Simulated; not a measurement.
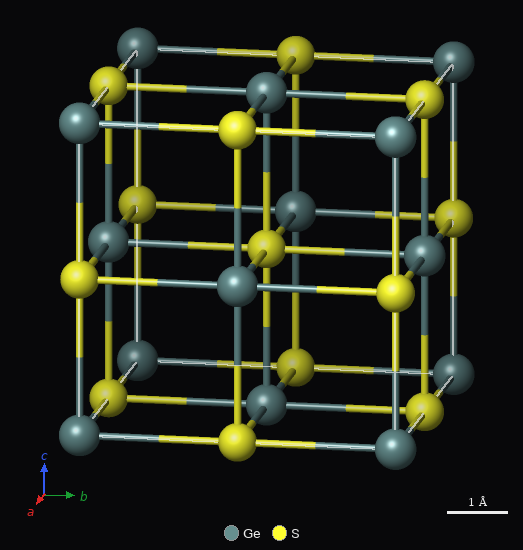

Figure: ball-and-stick view slightly off an axis. The parallelepiped is the conventional unit cell.

### Which compound is drawn?

GeS. The cell holds 4 Ge, 4 S, counting shared atoms by their share.

### Which Bravais lattice does it have?

Face-centred cubic.

### Which known structure type is this?

Rock salt (NaCl type).

### What is the coordination of S?

Six Ge in an octahedral arrangement at about 2.7 Å.

### Describe the connectivity.

The bonds build a three-dimensional framework.

The model was built from a textbook structure type filled with these elements (whether it is the usual form wasn't checked). The structure drawn was relaxed with the program, DFT PBE, scalar-relativistic, plane waves, PAW.

Cost: the PBE cell relaxation behind this (2 atoms in its input) took 4.6 s of wall time on one thread of AMD EPYC 9R45 (Zen 5), with a peak memory of 0.41 GiB. The host was shared with other jobs. The program was a development build.
